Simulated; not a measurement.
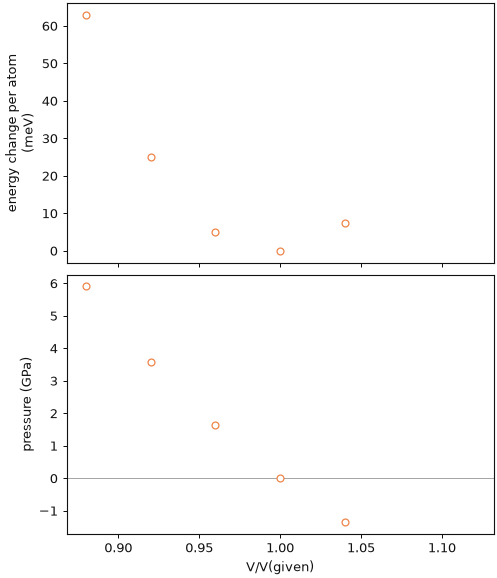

The picture above shows the energy change per atom and pressure against V/V(given) for Y, space group Fm-3m (No. 225).

Cell as given: a = 3.617 Å, b = 3.617 Å, c = 3.617 Å, α = 60.00°, β = 60.00°, γ = 60.00°; 1 atom.

How it was computed, with an electronic-structure code: plane-wave DFT, scalar-relativistic PAW made under PBE with cores redone for the functional, no dispersion; the given relaxed cell is scaled uniformly, energy at zero smearing counts from the unscaled cell, pressure at the given Fermi-Dirac smearing is positive in compression. Level: BLYP, no spin polarisation.

wave cutoff 420 eV; smearing width 0.1 eV; k mesh 12×12×12.

V(given) is 33.47 Å³/atom.

The points at V/V(given) 1.08 and 1.12 are left out of the plot. What values does the calculation give there?

```json
{"V/V(given)": "1.08", "energy change per atom (meV)": "25.39", "pressure (GPa)": "-2.50"}
{"V/V(given)": "1.12", "energy change per atom (meV)": "52.08", "pressure (GPa)": "-3.46"}
```

Time and hardware: 7 timed runs behind this (BLYP equation of state) took 0.68 to 1 s of wall time each (median 0.76 s), on 2 threads of Intel Xeon Platinum 8488C (Sapphire Rapids). The hosts were shared, and the program was a development build.
